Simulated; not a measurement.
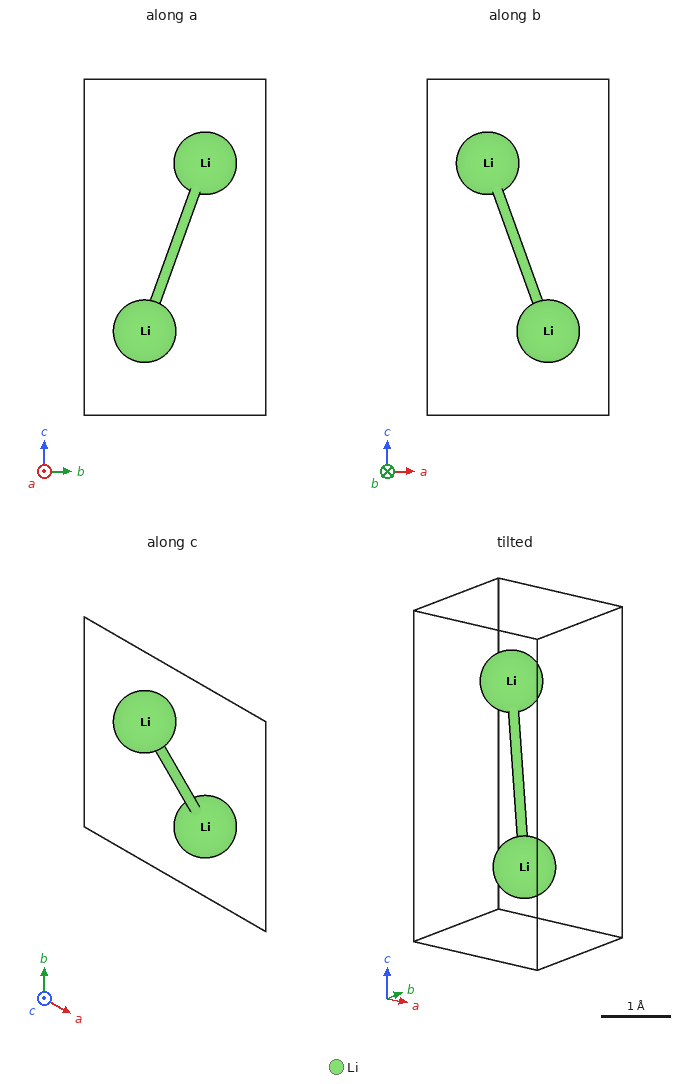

View along the a axis, along the b axis, along the c axis and slightly off an axis, drawn as a ball-and-stick model. The conventional unit cell is drawn as a box.

Lattice parameters: a = 3.085 Å, b = 3.085 Å, c = 4.937 Å, α = 90.00°, β = 90.00°, γ = 120.00°.

### Convert the drawing into a table of Wyckoff sites.

Space group P6_3/mmc (No. 194).
| atom | site | x | y | z |
| --- | --- | --- | --- | --- |
| Li | 2d | 0.3333 | 0.6667 | 0.7500 |

The model was built from a structure type filled with this element by a generator (whether the element takes this form wasn't checked). The cell was then set to another volume. It was relaxed at fixed volume with DFT HSE06, scalar-relativistic, plane waves, PAW.

Cost: the HSE06 fixed-volume relaxation behind this (2 atoms in its input) took 18 s of wall time on 4 threads (processor not recorded). The program was a development build.
